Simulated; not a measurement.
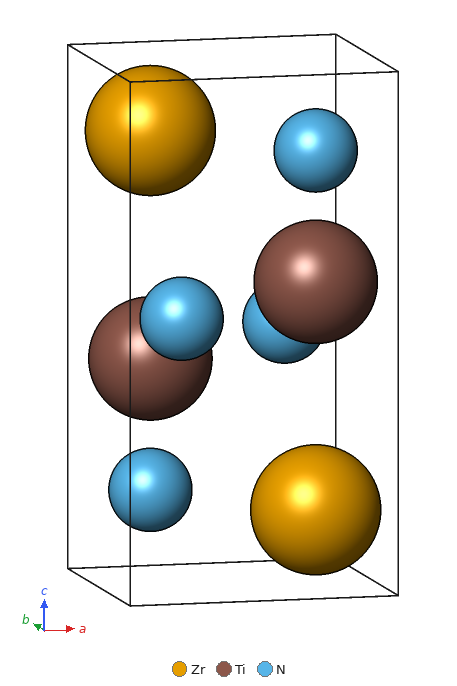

Crystal structure, spheres-only style, seen slightly off an axis. The simulation cell is outlined; an atom on or near a face, edge or corner is repeated at each equivalent position.

```xyz
8
Lattice="3.6805 0.0000 0.0000 0.0000 3.3782 0.0000 0.0000 0.0000 7.0517" Properties=species:S:1:pos:R:3 pbc="T T T"
Zr    0.9201    2.5336    5.9869
Zr    2.7604    0.8445    1.0648
Ti    0.9201    2.5336    2.9194
Ti    2.7604    0.8445    4.1323
N     0.9201    0.8445    3.7057
N     2.7604    2.5336    3.3460
N     0.9201    2.5336    1.1508
N     2.7604    0.8445    5.9009
```

The calculation used DFT, PAW plane waves, r2SCAN+U, with plane-wave cutoff 500 eV, a 7×8×4 k-point grid, cold smearing of 0.037 eV, U_eff = 5.30 eV on Ti d, no spin polarisation. The pressure of the cell is 36 GPa.

Predict the Bader charges.

Zr +1.66 e; Ti +1.98 e; N -1.88 to -1.76 e.

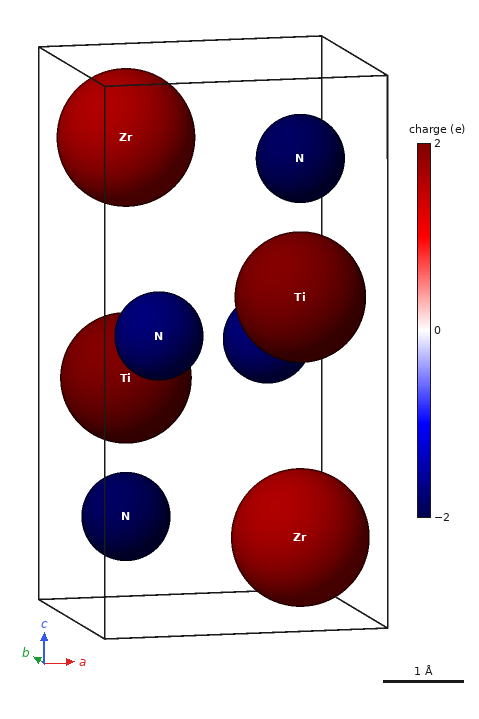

The atoms coloured by those charges.

The geometry is that of a generated cell, made by putting these elements into a known structure type (the compound may or may not exist in this form), without relaxation. It went into a calculation with the program.

At this level of theory the cell isn't at rest (compressed, at 36 GPa and force components up to 4.3 eV/Å), so its distances can differ from those at equilibrium, the more so the softer the solid.

Time and hardware: the run behind this (8 atoms in its input) needed 2.4 min of wall time on one thread (processor not recorded). The program was a development build.
